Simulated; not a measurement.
Structure (in its standard cell), coordinates from a relaxation at fixed volume with DFT PBE+U, scalar-relativistic, plane waves, PAW:

```cif
data_structure
_symmetry_space_group_name_H-M 'R-3m:H'
_symmetry_Int_Tables_number 166
_cell_length_a 4.0186
_cell_length_b 4.0186
_cell_length_c 19.8566
_cell_angle_alpha 90.000
_cell_angle_beta 90.000
_cell_angle_gamma 120.000
_cell_volume 277.71
loop_
_atom_site_label
_atom_site_type_symbol
_atom_site_symmetry_multiplicity
_atom_site_Wyckoff_symbol
_atom_site_fract_x
_atom_site_fract_y
_atom_site_fract_z
_atom_site_occupancy
Na1 Na 3 b 0.33333 0.66667 0.16667 1
Gd1 Gd 3 a 0.00000 0.00000 0.00000 1
S1 S 6 c 0.00000 0.00000 0.25630 1
```

What does the kinematic electron diffraction pattern along [210] look like at 200 kV (B = 0.5 Å²)?

Answer. The spots form a rectangular net whose two shortest vectors correspond to d = 6.62 Å and 2.01 Å, 90.0° apart. They are 0 0 3 and 1 -2 0. The pattern has symmetry 2mm. The lattice centring (R) removes all reflections that break −h + k + l = 3n.

Strongest reflections with d > 0.80 Å, one of each family (|F|² from tabulated Gaussian fits of the electron scattering factors, times a small damping for the curvature of the Ewald sphere):

```tsv
hkl	d (Å)	I (strongest = 100)
1 -2 0	2.009	100
0 0 3	6.619	77
0 0 12	1.655	59
1 -2 12	1.277	30
1 -2 3	1.923	16
2 -4 0	1.005	16
```

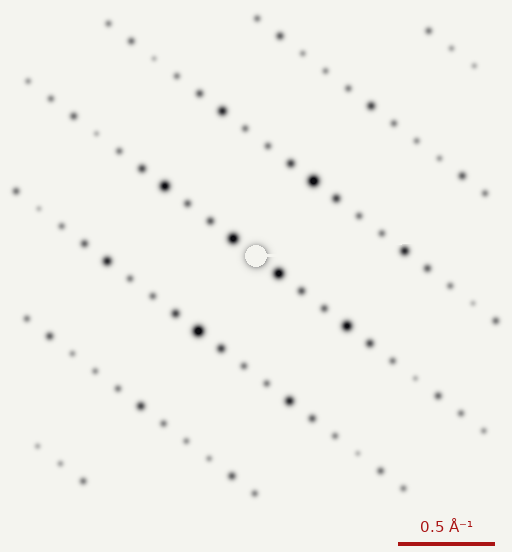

Calculated pattern, seen from the source side with [210] pointing towards the source.

Time and hardware: the PBE+U fixed-volume relaxation behind this (4 atoms in its input) took 98 s of wall time on 2 threads (processor not recorded). The program was a development build.
